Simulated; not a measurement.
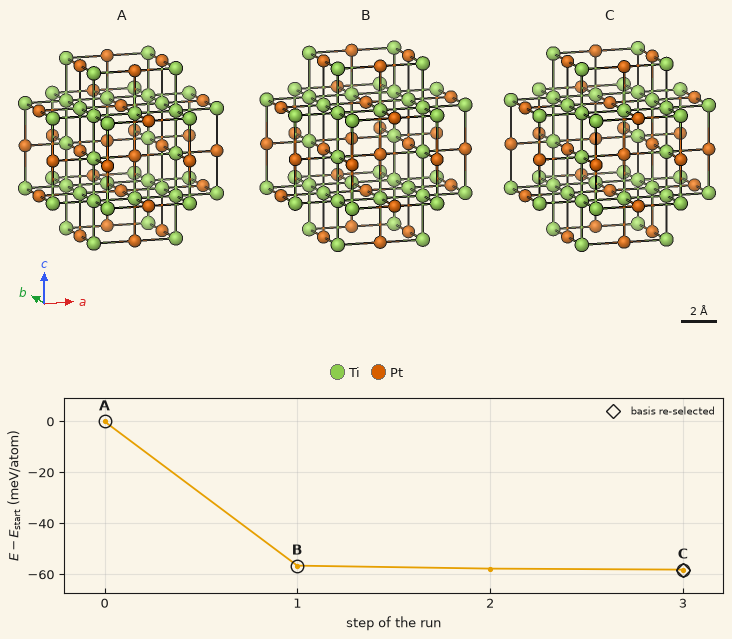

Frames of a relaxation of a crystal of Ti4Pt3 (a generated structure, set up in Pm-3m) (coarse preliminary run), marked on the history of the run. Style: ball-and-stick. Shown: the cell of the calculation, slightly off an axis.

Theory: DFT PBE, scalar-relativistic, plane waves, PAW.

The input:
```yaml
crystal:
  lattice:
    - [4.97730125, 0.0, 0.0]
    - [0.0, 4.97730125, 0.0]
    - [0.0, 0.0, 4.97730125]
  atoms:
    - { symbol: Ti, position: [0.5, 0.0, 0.0] }
    - { symbol: Ti, position: [0.0, 0.5, 0.0] }
    - { symbol: Ti, position: [0.0, 0.0, 0.5] }
    - { symbol: Ti, position: [0.0, 0.0, 0.0] }
    - { symbol: Pt, position: [0.0, 0.5, 0.5] }
    - { symbol: Pt, position: [0.5, 0.0, 0.5] }
    - { symbol: Pt, position: [0.5, 0.5, 0.0] }
basis:
  ecutwfc: 420
kpoints:
  mp_grid: { grid: [4, 4, 4] }
hamiltonian:
  xc: pbe
scf:
  occupations: { method: gaussian, width: 0.1 }
  lower_state_search: "off"
output:
  forces: true
  stress: true
  eigenvalues: true
relax:
  adjacent_minimum: "off"
  f_tol: 0.04
  max_steps: 70
  cell: { stress_tol: 0.4 }
```

Run as
```bash
dft run input.yaml --threads 1 --pin off --max-ram 2560MiB --backend cpu --events-out ev --progress --plain --runs-dir out
```

What happens along the run?

Answer. The atoms keep their places relative to the cell (all moves are under 0.005 Å). The drawn cell changes as follows: a = b = c 4.977 → 5.136 Å (+3.2 %); the volume changes by +9.9 %. Among the contacts that change: Ti1–Ti4 2.489 → 2.568 Å, Ti1–Pt6 2.489 → 2.568 Å. The space group stays Pm-3m (No. 221). The energy falls by 58.1 meV per atom in 2 accepted moves (3 points after the start). All forces vanish by symmetry, so only the cell relaxes. The pressure goes from 11.89 to −0.20 GPa. At 1 point the geometry stayed and the basis and grid were re-selected for the new cell (energy shift of 0.4 meV per atom at most each time). The run took 17 s on 1 thread of Intel(R) Xeon(R) Platinum 8375C CPU @ 2.90GHz (Ice Lake), on a shared host, peak memory 0.49 GiB. Energy changes below include the shifts from bases selected anew. From step 0 to 1: volume +11.1 %, energy −56.6 meV per atom. From step 1 to 3: volume −1.1 %, energy −1.6 meV per atom.
